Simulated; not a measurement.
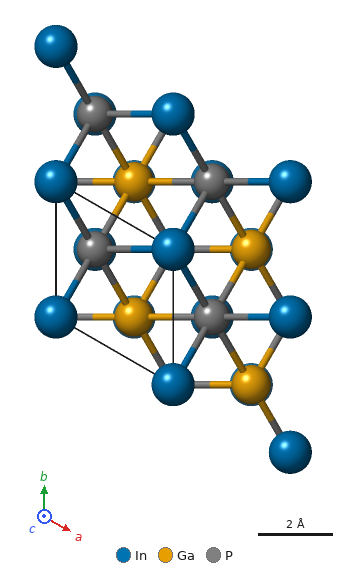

Starting structure of a crystal of InGaP₂ (built on the LiGaO2-166 type type). The picture is a ball-and-stick view of the conventional cell (3 times the calculation's cell), repeated 2 × 2 × 1 with one cell outlined, seen along the c axis. Lengths and directions refer to the drawn axes.

Theory: DFT, r2SCAN+rVV10, plane waves, PAW.

The input:
```yaml
crystal:
  lattice:
    - [1.8480949671, 1.0669981267, 6.2070569672]
    - [-1.8480949671, 1.0669981267, 6.2070569672]
    - [0.0, -2.1339962535, 6.2070569672]
  atoms:
    - { symbol: In, position: [0.0, 0.0, 0.0] }
    - { symbol: Ga, position: [0.5, 0.5, 0.5] }
    - { symbol: P, position: [0.7577885918, 0.7577885918, 0.7577885918] }
    - { symbol: P, position: [0.2422114082, 0.2422114082, 0.2422114082] }
kpoints:
  mp_grid: { grid: [8, 8, 8] }
hamiltonian:
  xc: r2scan
  dispersion: rvv10
scf:
  occupations: { method: fermi_dirac, width: 0.03 }
relax:
  f_tol: 0.01
  cell: {}
  max_steps: 120
output:
  write_density: true
  write_potential: true
  elf: true
  volumetric_format: npy
```

Command:
```bash
dft run input.yaml --threads 2 --pin off --max-ram 2211MiB --backend cpu --events-out ev --progress --plain --runs-dir out
```

Where does the relaxation end?

Answer. Over 3 accepted moves (4 points after the start) the energy falls by 0.9 meV per atom. Largest force component: 0.077 eV/Å at the start, 0.00011 eV/Å at the end. The pressure goes from 0.77 to 0.00 GPa. At 1 point the geometry stayed and the basis and grid were re-selected for the new cell (energy shift of less than 0.05 meV per atom at most each time). The largest moves relative to the cell, 0.008 Å, are those of P3 and P4. P3 goes along −c. In and Ga stay in place. The drawn cell changes as follows: a = b 3.696 → 3.723 Å (+0.7 %), c 18.621 → 18.503 Å (−0.6 %); the volume changes by +0.8 %. Near-neighbour distances that change, for instance: Ga2–P3 2.556 → 2.568 Å. The space group stays R-3m (No. 166). The run took 54 s on 2 threads of Arm Neoverse V2, on a shared host, peak memory 0.68 GiB.

Final geometry:

```xyz
4
Lattice="1.8615 1.0748 6.1677 -1.8615 1.0748 6.1677 0.0000 -2.1495 6.1677" Properties=species:S:1:pos:R:3 pbc="T T T"
In    0.0000    2.1495   12.3353
Ga    0.0000    0.0000    9.2515
P     0.0000    0.0000   14.0132
P     0.0000    0.0000    4.4898
```
